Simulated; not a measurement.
Given this structure, the geometry relaxed with DFT, BLYP, plane waves (420 eV) with PAW, scalar-relativistic; the starting structure was generated, so it need not be a known form of this composition, written in its standard cell:

```
CELL_PARAMETERS angstrom
2.81606 0.00000 0.00000
0.00000 2.81606 0.00000
0.00000 0.00000 2.81606
ATOMIC_POSITIONS crystal
Co 0.00000 0.00000 0.00000
Co 0.50000 0.50000 0.50000
```

Q: What does the kinematic electron diffraction pattern along [111] look like at 300 kV (B = 0.8 Å²)?

A: The spots form a hexagonal net with both shortest vectors at d = 1.99 Å, 60.0° apart. They are -1 1 0 and -1 0 1. The pattern has symmetry 6mm. No reflection of this zone is absent.

Strongest reflections with d > 0.80 Å, one of each family (|F|² from tabulated Gaussian fits of the electron scattering factors, times a small damping for the curvature of the Ewald sphere):

```csv
hkl,d (Å),I (strongest = 100)
1 0 -1,1.991,100
2 -1 -1,1.150,27
2 0 -2,0.996,17
```

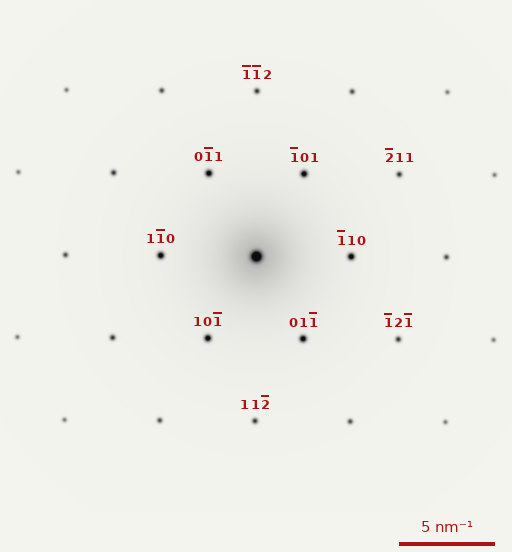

Calculated pattern, seen from the source side with [111] pointing towards the source.

Timing: the BLYP relaxation behind this (2 atoms in its input) took 5.8 s on 2 threads of Arm Neoverse V1. The host was shared with other jobs. The program was a development build.
